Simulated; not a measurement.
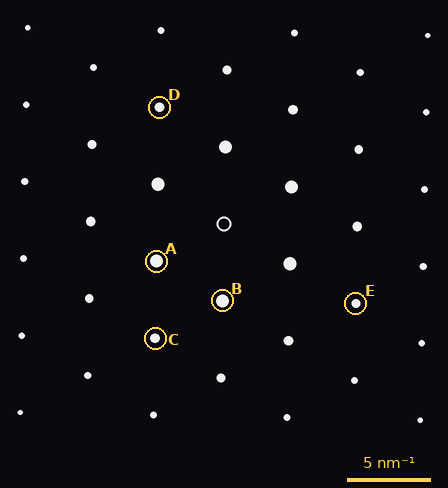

The pattern is a kinematic simulation for 100 kV electrons (no multiple scattering; isotropic B = 1 Å²). The zone axis points towards the electron source and the pattern is seen from the source side.

Cu, space group P6/mmm (No. 191), a = 2.49 Å, c = 2.43 Å (hexagonal axes). Structure: the end point of a relaxation with the program, DFT PBE, scalar-relativistic, plane waves, PAW; the starting structure was generated, so it need not be a known form of this composition.

```
atom  site  symmetry       x       y       z
  Cu    1a     6/mmm  0.0000  0.0000  0.0000
```

Spot A is indexed 0 -1 0 and spot B 1 -1 0.

Question: Index the other marked spots.

Answer: C = A + B = 1 -2 0 (d = 1.244 Å). D = A − 2B = -2 1 0 (d = 1.244 Å). E = −2A + 2B = 2 0 0 (d = 1.078 Å).

Question: Give [uvw].

Answer: The cross product of A and B is parallel to [001]; every spot obeys hu + kv + lw = 0.

Question: What are the spacings of A and B and the angle between them?

Answer: d(A) = 2.155 Å, d(B) = 2.155 Å, and the angle is 60.0°.

Time and hardware: the PBE cell relaxation behind this took 14 s of wall time on one thread (processor not recorded). The program was a development build.
